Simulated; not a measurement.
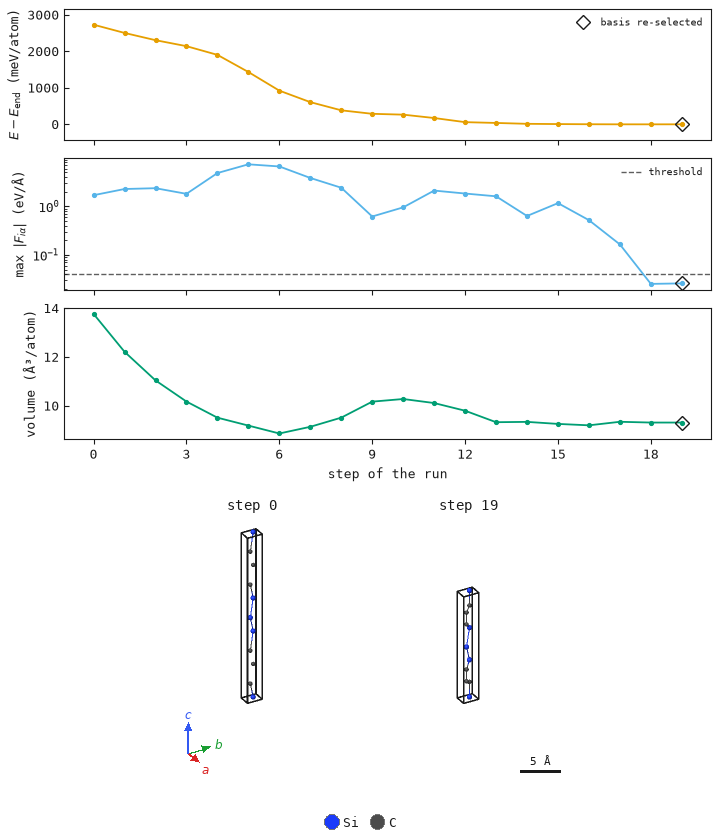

First and last geometry of a relaxation of a crystal of Si2C3 (a generated structure, set up in P-6m2) (coarse preliminary run), with the history of the run. Style: ball-and-stick. Shown: the cell of the calculation, slightly off an axis.

Method: DFT PBE, scalar-relativistic, plane waves, PAW. Set-up: plane-wave cutoff 420 eV; k-point mesh 6 × 6 × 1; occupations gaussian; smearing width 0.1 eV; no spin polarisation; cell and atoms relaxed; force threshold 0.04 eV/Å; at most 70 steps.

Q: What do the curves and the structures tell?

A: It converged. After 18 accepted moves (19 points after the start) the energy has fallen by 2731 meV per atom. Largest force component: 1.7 eV/Å at the start, 0.026 eV/Å at the end. Pressure: −18.11 GPa at the start and −0.08 GPa at the end. The SCF was repeated once at an unchanged geometry on a basis and grid sized afresh for the cell, which shifted the energy by 0.8 meV per atom at most. The largest moves relative to the cell, 1.08 Å, are those of C atoms. By element the largest moves are C 1.08 Å, Si 0.71 Å. Cell: a = b 2.709 → 2.774 Å (+2.4 %), c 21.659 → 13.978 Å (−35.5 %). Volume −32.3 %. Some distances before and after: C–C 4.332 → 1.551 Å, C–Si 4.332 → 1.970 Å, C–C 2.672 → 1.680 Å, C–Si 2.672 → 1.814 Å. New near contacts form, among them: C–C (2.67 → 1.68 Å), C–C (4.33 → 1.55 Å), C–Si (4.33 → 1.97 Å). The space group stays P-6m2 (No. 187).

Limits of the set-up: the k-point mesh may be coarse for a cell with partly filled bands.

Run time: the PBE cell relaxation behind this (10 atoms in its input) needed 2 min of wall time on one thread of Intel Xeon at 2.5 GHz (Skylake/Cascade Lake), with a peak memory of 0.37 GiB. Command: `dft run input.yaml --threads 1 --pin off --max-ram 2560MiB --backend cpu --events-out ev --progress --plain --runs-dir out`. The host was shared with other jobs. The program was a development build.
